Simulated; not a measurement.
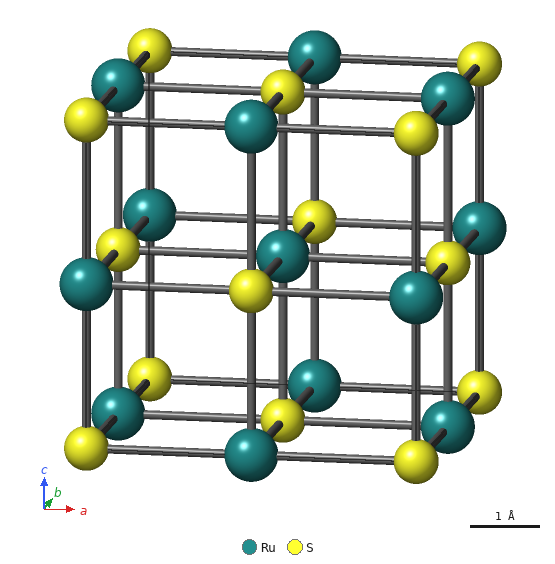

Ball-and-stick representation of a periodic structure, projected slightly off an axis. One conventional unit cell is outlined, and atoms on its boundary appear in each equivalent place. Cell: a = 4.90 Å, b = 4.90 Å, c = 4.90 Å, α = 90.00°, β = 90.00°, γ = 90.00°.

Its origin is a structure type filled with these elements by a generator (whether the compound takes this form wasn't checked). Earlier steps of the study, as a rule a relaxation of our own, may have changed the cell and positions, so they can lie some per cent off the listed ones. It went into a calculation with the program.

**Notes on the structure:**

The material is RuS. It takes space group Fm-3m (No. 225) on a face-centred cubic lattice. Its structure type: rock salt (NaCl type). Atoms per cell: 8 (4 Ru, 4 S). Ru is coordinated by six S in an octahedral arrangement at about 2.4 Å. The coordination shell of S holds six Ru in an octahedral arrangement at about 2.4 Å. The bonds build a three-dimensional framework.

Results below were computed with DFT r2SCAN, scalar-relativistic, plane waves, PAW; the settings were a 500 eV plane-wave basis, k-points about 0.19 Å⁻¹ apart, Gaussian smearing of 0.05 eV, no spin polarisation.

**How large a gap does the method give, if there is one?**

No gap: in this calculation bands cross the Fermi level.

**Give the Bader charge of each element.**

Ru +0.66 e; S -0.66 e.

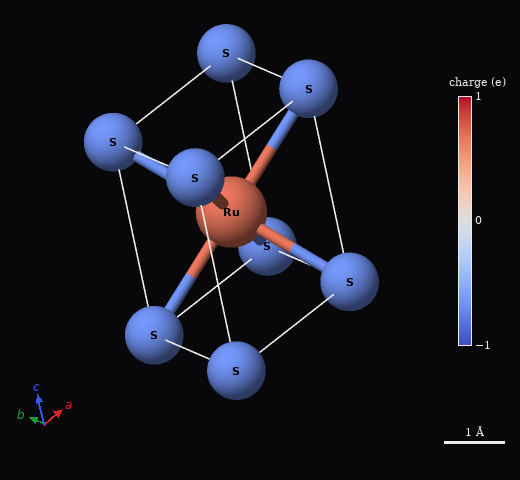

The atoms coloured by those charges. The run's cell of 2 atoms is drawn, so axes and origin can differ from the first picture.

**Does the calculation find this structure at rest?**

Yes. All forces vanish to within 0.01 eV/Å. The pressure is 0.1 GPa, close to zero.

The r2SCAN single point behind this (2 atoms in its input) took 13 s (wall time) on 2 threads of Arm Neoverse V2, with a peak memory of 0.42 GiB. The command was `dft run input.yaml --threads 2 --pin off --max-ram 2662MiB --backend cpu --events-out ev --progress --plain --runs-dir out`. The host was shared with other jobs. The program was a development build.
